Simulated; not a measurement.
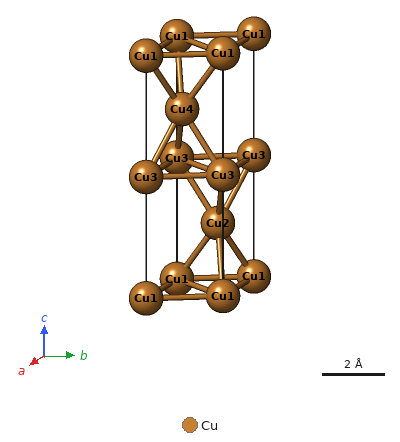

The input geometry of run 1 (ball-and-stick view of the cell of the calculation, seen slightly off an axis; atoms are numbered from 1 in the order of the input). Near neighbours in the crystal (not all of them lie inside the picture): Cu has 12 Cu at 2.52 Å.

## Two runs on Cu

System: Cu (4 atoms in the cell).
Method of run 1: DFT PBEsol, scalar-relativistic, plane waves, PAW, no spin polarisation.

The structure was built on a prototype by a generator; it need not be a known phase. Text and figures count atoms from 1; the logs count them from 0 in places.

Input file, run 1:
```yaml
crystal:
  lattice:
    - [2.5213884511, 0.0, 0.0]
    - [-1.2606942256, 2.1835864514, 0.0]
    - [0.0, 0.0, 8.2253918056]
  atoms:
    - { symbol: Cu, position: [0.0, 0.0, 0.0] }
    - { symbol: Cu, position: [0.3333333333, 0.6666666667, 0.25] }
    - { symbol: Cu, position: [0.0, 0.0, 0.5] }
    - { symbol: Cu, position: [0.6666666667, 0.3333333333, 0.75] }
basis:
  ecutwfc: 420
kpoints:
  mp_grid: { grid: [30, 30, 10] }
hamiltonian:
  xc: pbesol
scf:
  occupations: { method: gaussian, width: 0.1 }
output:
  forces: true
  stress: true
  eigenvalues: true
  write_density: true
  write_potential: true
  elf: true
  volumetric_format: npy
```

Launched with:
```bash
dft run input.yaml --threads 1 --pin off --max-ram 2560MiB --backend cpu --events-out ev --progress --plain --runs-dir out
```

Hardware: 1 thread of Arm Neoverse V1, 24 GiB of memory available, shared host.

Output, shortened to warnings, some set-up lines, iterations and results (run 1):
```
Basis set: ecut = 420 eV, 909 PW (Γ), exchange–correlation on 36×36×120 points (8 copies of the dense FFT grid, shifted against one another)
Symmetry: 24 space group operations
k-points: 546 of 9000
Initial density: superposition of atomic densities (neutral atoms: chi_scale 0, normalization atom), corrected by the library's trained network
[...]
SCF iter   1: F=—  HF=-26355.102689 eV  |F-HF|=—  |Δ(HF+E_count)|=         —  Δρ=2.13e-2  dr2=1.06e-1  ethr=1.77e-3  ⟨swp⟩=5.1  Hψ=78121  notcnv=0  defer=718
SCF iter   2: F=—  HF=-26355.079690 eV  |F-HF|=—  |Δ(HF+E_count)|=   2.30e-2  Δρ=2.38e-3  dr2=1.67e-3  ethr=1.40e-4  ⟨swp⟩=2.0  Hψ=42743  notcnv=0  defer=1443
SCF iter   3: F=—  HF=-26355.078704 eV  |F-HF|=—  |Δ(HF+E_count)|=   9.86e-4  Δρ=2.41e-3  dr2=1.72e-3  ethr=2.19e-6  ⟨swp⟩=2.5  Hψ=43242  notcnv=0  defer=1443
SCF iter   4: F=—  HF=-26355.078080 eV  |F-HF|=—  |Δ(HF+E_count)|=   6.24e-4  Δρ=2.56e-4  dr2=1.51e-5  ethr=2.19e-6  ⟨swp⟩=2.3  Hψ=32893  notcnv=0  defer=1443
SCF iter   5: F=—  HF=-26355.078143 eV  |F-HF|=—  |Δ(HF+E_count)|=   6.24e-5  Δρ=6.73e-5  dr2=2.60e-6  ethr=1.98e-8  ⟨swp⟩=2.0  Hψ=44470  notcnv=0  defer=1443
SCF iter   6: F=—  HF=-26355.078142 eV  |F-HF|=—  |Δ(HF+E_count)|=   4.41e-7  Δρ=1.57e-5  dr2=3.33e-7  ethr=3.43e-9  ⟨swp⟩=2.2  Hψ=33684  notcnv=0  defer=1443
SCF iter   7: F=-26355.078142 eV  HF=-26355.078142 eV  |F-HF|=5.94e-9  |Δ(HF+E_count)|=   9.76e-8  Δρ=4.08e-6  dr2=7.26e-9  ethr=1.32e-10  ⟨swp⟩=11.0  Hψ=168251  notcnv=0
SCF 1 converged in 7 iterations: F = -26355.078142 eV  dr2 = 7.26e-9
SCF converged after 7 iterations
Free energy (F): -26355.078142 eV
Harris-Foulkes:  -26355.078142 eV  (|F-HF|=5.94e-9)
Internal energy: -26355.072925 eV  (E = F + TS)
E sigma→0 (E₀):  -26355.075534 eV
Entropy (-TS):   -0.005217 eV (-1.304 meV/atom)
Fermi energy:    17.518800 eV
--- Per-component energies (eV) ---
  E_band       = -1383.141078
  E_kinetic    = 1202.550627
  E_local      = -15885.846817  (includes V_loc(G=0)·N_el)
  E_nonlocal   = 1564.277825
  E_hartree    = 6996.587680
  E_xc         = -357.593434
  E_vxc        = -463.541470  (∫ρ·V_xc dr)
  E_paw        = -6503.221282  (= ΣΔE_a)
  E_vpaw       = -1793.755056  (= ΣTr[D̂ρ^β])
  E_aug_tail   = 0.000974  (compensation charges beyond the density's cutoff)
  E_ewald      = -13372.653307
  E_core_change = 0.824809  (= ΣΔE_core)
  E_smearing   = -0.005217  (= −TS)
  E_closure    = -0.000000  (closes the sum)
  Σ components = -26355.078142   (vs F -26355.078142, Δ=0.00e0)
--- Forces (eV/Å), atoms counted from 1 ---
  atom   1  Cu     0.00000000     0.00000000     0.00000000
  atom   2  Cu    -0.00000000     0.00000000     0.00000000
  atom   3  Cu     0.00000000    -0.00000000     0.00000000
  atom   4  Cu     0.00000000    -0.00000000     0.00000000
  max |Σ_I F_I| component: 5.26e-31 eV/Å
--- Stress (GPa, compression-positive) ---
       -0.323693      -0.000000       0.000000
       -0.000000      -0.323693       0.000000
        0.000000       0.000000       0.468687
  P = ⅓ Tr σ = -0.0596 GPa (-0.596 kbar)
```

For run 2 the input was changed thus:
```diff
-  mp_grid: { grid: [30, 30, 10] }
+  mp_grid: { grid: [18, 18, 5] }
+  initial_density: { chi_scale: 0.1 }
+  mixing: { algorithm: msr1, beta: 0.1, ndim: 8 }
-  write_density: true
-  write_potential: true
-  elf: true
-  volumetric_format: npy
```

What does this change do to the results?

The free energy of run 2 is 1.3 meV per atom higher, which comes mainly from the change of mesh; a solver setting shouldn't move a converged energy. The SCF takes 11 iterations against 7. The irreducible k-points go from 546 to 111. On the same kind of shared host run 2 took about 0.2 times as long. The two runs start from different initial densities, which also moves the count.

Output, shortened to warnings, some set-up lines, iterations and results (run 2):
```
Basis set: ecut = 420 eV, 909 PW (Γ), exchange–correlation on 36×36×120 points (8 copies of the dense FFT grid, shifted against one another)
Symmetry: 24 space group operations
k-points: 111 of 1620
Initial density: superposition of atomic densities (chi_scale 0.1, normalization cell)
[...]
SCF iter   1: F=—  HF=-26359.518639 eV  |F-HF|=—  |Δ(HF+E_count)|=         —  Δρ=2.93e-1  dr2=2.34e1  ethr=3.10e-3  ⟨swp⟩=4.5  Hψ=15587  notcnv=0  defer=91
SCF iter   2: F=—  HF=-26357.635309 eV  |F-HF|=—  |Δ(HF+E_count)|=    1.88e0  Δρ=2.14e-1  dr2=1.31e1  ethr=3.10e-3  ⟨swp⟩=2.0  Hψ=8050  notcnv=0  defer=275
SCF iter   3: F=—  HF=-26355.616354 eV  |F-HF|=—  |Δ(HF+E_count)|=    2.02e0  Δρ=4.91e-2  dr2=9.57e-1  ethr=3.10e-3  ⟨swp⟩=3.6  Hψ=9605  notcnv=0  defer=275
SCF iter   4: F=—  HF=-26354.974831 eV  |F-HF|=—  |Δ(HF+E_count)|=   6.42e-1  Δρ=1.40e-2  dr2=2.60e-2  ethr=1.26e-3  ⟨swp⟩=2.0  Hψ=8722  notcnv=0  defer=287
SCF iter   5: F=—  HF=-26355.054160 eV  |F-HF|=—  |Δ(HF+E_count)|=   7.93e-2  Δρ=1.52e-2  dr2=3.72e-2  ethr=3.42e-5  ⟨swp⟩=2.1  Hψ=7842  notcnv=0  defer=287
SCF iter   6: F=—  HF=-26355.099310 eV  |F-HF|=—  |Δ(HF+E_count)|=   4.52e-2  Δρ=2.24e-2  dr2=1.42e-1  ethr=3.42e-5  ⟨swp⟩=2.0  Hψ=9851  notcnv=0  defer=286  recentre
SCF iter   7: F=—  HF=-26355.072603 eV  |F-HF|=—  |Δ(HF+E_count)|=   2.67e-2  Δρ=1.16e-3  dr2=3.11e-4  ethr=3.42e-5  ⟨swp⟩=2.2  Hψ=9941  notcnv=0  defer=284
SCF iter   8: F=—  HF=-26355.072816 eV  |F-HF|=—  |Δ(HF+E_count)|=   2.13e-4  Δρ=5.76e-4  dr2=1.10e-4  ethr=4.09e-7  ⟨swp⟩=2.0  Hψ=7322  notcnv=0  defer=284
SCF iter   9: F=—  HF=-26355.072812 eV  |F-HF|=—  |Δ(HF+E_count)|=   3.84e-6  Δρ=5.56e-5  dr2=1.03e-6  ethr=1.44e-7  ⟨swp⟩=2.2  Hψ=6341  notcnv=0  defer=284
SCF iter  10: F=—  HF=-26355.072810 eV  |F-HF|=—  |Δ(HF+E_count)|=   1.37e-6  Δρ=2.05e-5  dr2=1.34e-7  ethr=1.35e-9  ⟨swp⟩=1.9  Hψ=6508  notcnv=0  defer=284
SCF iter  11: F=-26355.072810 eV  HF=-26355.072810 eV  |F-HF|=3.27e-10  |Δ(HF+E_count)|=   1.88e-8  Δρ=1.78e-6  dr2=8.36e-10  ethr=1.32e-10  ⟨swp⟩=8.2  Hψ=19343  notcnv=0
SCF 1 converged in 11 iterations: F = -26355.072810 eV  dr2 = 8.36e-10
SCF converged after 11 iterations
Free energy (F): -26355.072810 eV
Harris-Foulkes:  -26355.072810 eV  (|F-HF|=3.27e-10)
Internal energy: -26355.064418 eV  (E = F + TS)
E sigma→0 (E₀):  -26355.068614 eV
Entropy (-TS):   -0.008393 eV (-2.098 meV/atom)
Fermi energy:    17.479357 eV
--- Per-component energies (eV) ---
  E_band       = -1383.105913
  E_kinetic    = 1202.557491
  E_local      = -15885.872062  (includes V_loc(G=0)·N_el)
  E_nonlocal   = 1564.281852
  E_hartree    = 6996.608089
  E_xc         = -357.593853
  E_vxc        = -463.542025  (∫ρ·V_xc dr)
  E_paw        = -6503.218409  (= ΣΔE_a)
  E_vpaw       = -1793.750620  (= ΣTr[D̂ρ^β])
  E_aug_tail   = 0.000974  (compensation charges beyond the density's cutoff)
  E_ewald      = -13372.653307
  E_core_change = 0.824809  (= ΣΔE_core)
  E_smearing   = -0.008393  (= −TS)
  E_closure    = -0.000000  (closes the sum)
  Σ components = -26355.072810   (vs F -26355.072810, Δ=0.00e0)
--- Forces (eV/Å), atoms counted from 1 ---
  atom   1  Cu     0.00000000    -0.00000000    -0.00000000
  atom   2  Cu     0.00000000     0.00000000     0.00000000
  atom   3  Cu     0.00000000    -0.00000000     0.00000000
  atom   4  Cu     0.00000000    -0.00000000     0.00000000
  max |Σ_I F_I| component: 1.41e-30 eV/Å
--- Stress (GPa, compression-positive) ---
       -0.013388       0.000000       0.000000
        0.000000      -0.013388       0.000000
        0.000000       0.000000      -0.004805
  P = ⅓ Tr σ = -0.0105 GPa (-0.105 kbar)
```

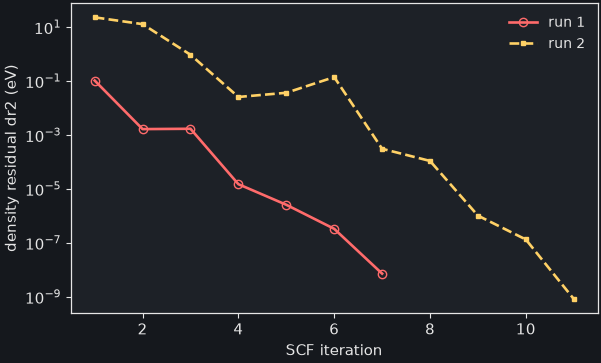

Convergence of the two runs: density residual dr2 against the SCF iteration. Run 1 takes 7 iterations in all, and run 2 takes 11.

The two runs side by side:

| quantity | run 1 | run 2 |
| --- | --- | --- |
| outcome | converged | converged |
| free energy per atom (eV) | −6588.7695 | −6588.7682 |
| energy per atom, smearing taken to zero (eV) | −6588.7689 | −6588.7672 |
| gap on the mesh (eV) | 0.00 | 0.00 |
| pressure (GPa) | −0.06 | −0.01 |
| largest force (eV/Å) | 0.000 | 0.000 |
| SCF iterations | 7 | 11 |
| irreducible k-points | 546 | 111 |
| plane waves at Γ | 909 | 909 |
| wall time (shared host) | 87 s | 18 s |
